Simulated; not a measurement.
TmBrO

```
Tm Br O
1.0
     3.80500    0.00000    0.00000
     0.00000    3.80500    0.00000
     0.00000    0.00000    8.44365
Tm Br O
2 2 2
Direct
  0.00000 0.50000 0.36724
  0.50000 0.00000 0.63276
  0.50000 0.00000 0.17180
  0.00000 0.50000 0.82820
  0.00000 0.00000 0.50000
  0.50000 0.50000 0.50000
```

Space group P4/nmm; built by placing these elements on a known structure type; the SCF solution may not be the lowest one; no Hubbard U on the f states.

Computed with an electronic-structure code, DFT, PAW plane waves, PBE, spin-orbit.

In a PAW calculation such maps are meaningful between the atoms, not at the nuclei.

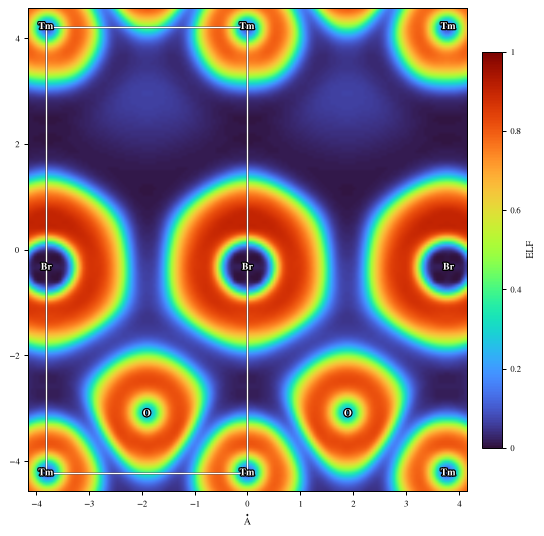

Figure 1. ELF on the (100) plane of the conventional cell.

### Interpret the plot.

The plane passes through Tm, Br and O nuclei. Tm–O (2.21 Å): the ELF peaks at about 0.85 in the valence shell of O, 0.6 Å from its nucleus, and drops to about 0.15 between the two atoms (no shared electron pair shows on this line). The features right at Tm lie inside the PAW spheres, where the map follows smoothed inner orbitals and isn't to be read closely.

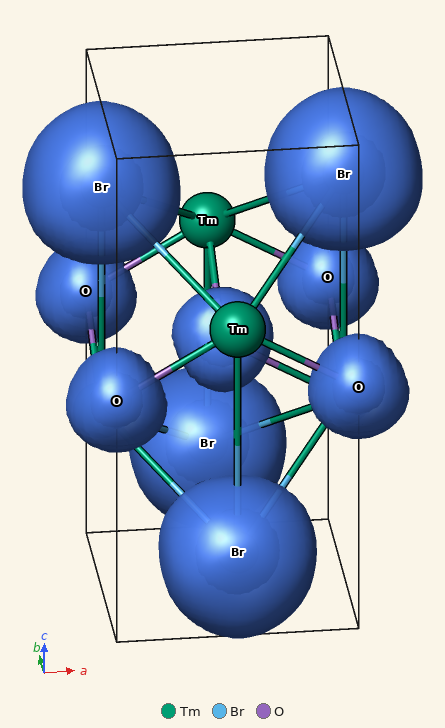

Figure 2. Isosurface of the ELF at 0.75 (blue), seen at an oblique angle. Core shells are left out. Sticks mark near contacts.

### Identify the bonds, lone pairs and shells in this picture.

The surface consists of two regions wrapped around Br (the valence shell of each) and two regions wrapped around O (the valence shell of each), counted in one cell of 6 atoms. Any copies at cell faces, edges or corners count once. Profiles from the grid: Tm–Br (3.16 Å): the ELF is about 0.20 at the midpoint and 0.05 at its lowest between the atoms; no localised pair shows between them.

### Which way does charge flow, and how much by Bader's partition?

Electrons move from Tm towards Br and O. Bader charges: Tm +2.00, Br −0.71 and O −1.29 e.

The run behind this (6 atoms in its input) took 69 s of wall time on 2 threads (processor not recorded). The program was a development build.
